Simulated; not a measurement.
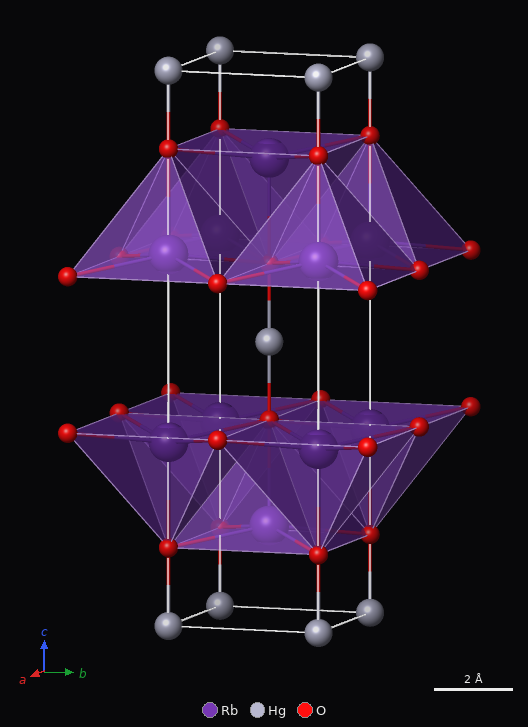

Crystal structure, polyhedral style, seen slightly off an axis. The edges of the conventional unit cell are marked. Some neighbours outside the box are added. Cell: a = 4.11 Å, b = 4.11 Å, c = 14.53 Å, α = 90.00°, β = 90.00°, γ = 90.00°.

The model is a generated cell, made by putting these elements into a known structure type (the compound may or may not exist in this form); its atoms and cell weren't optimised. A calculation with the program used it as input.

**Characterise what is shown.**

It has the composition Rb2HgO2. The structure has I4/mmm (No. 139) symmetry and a body-centred tetragonal lattice. Content of the cell: 4 Rb, 2 Hg, 4 O (Z = 2). The polyhedra are RbO5 square pyramids; they share corners and edges. Rb is coordinated by five O in a distorted square pyramidal arrangement at about 2.8 to 2.9 Å. Hg is linked to two O in a linear arrangement at about 2.0 Å. The coordination shell of O holds five Rb and one Hg in a distorted octahedral arrangement (about 2.8 to 2.9 Å to Rb, 2.0 Å to Hg). With all bonds counted the structure is a three-dimensional framework. Leaving out the bonds to Rb, what remains is separate HgO2 groups.

Computational set-up: DFT, PAW plane waves, PBEsol, 420 eV cutoff, k-points about 0.23 Å⁻¹ apart, Fermi-Dirac smearing of 0.017 eV, no spin polarisation.

**Does it come out as a metal, or with a gap?**

A semiconductor at this level, with a gap of 1.84 eV on the k-mesh.

**Give the Bader charge of each element.**

Rb +0.81 e; Hg +0.55 e; O -1.08 e.

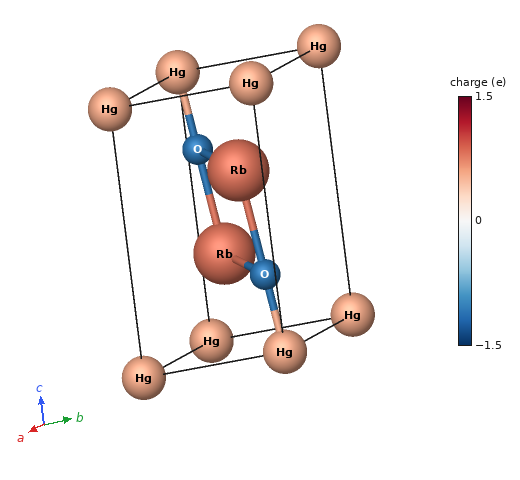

The atoms coloured by those charges. The run's cell of 5 atoms is drawn, so axes and origin can differ from the first picture.

**Do the forces and the stress vanish for this geometry?**

No. The largest force is 1.35 eV/Å, on O. The pressure is -2.7 GPa, so the cell would contract. The stress isn't hydrostatic: its largest component is 7.8 GPa in size.

Time and hardware: the run behind this (5 atoms in its input) took 35 s (wall time) on one thread (processor not recorded). The program was a development build.
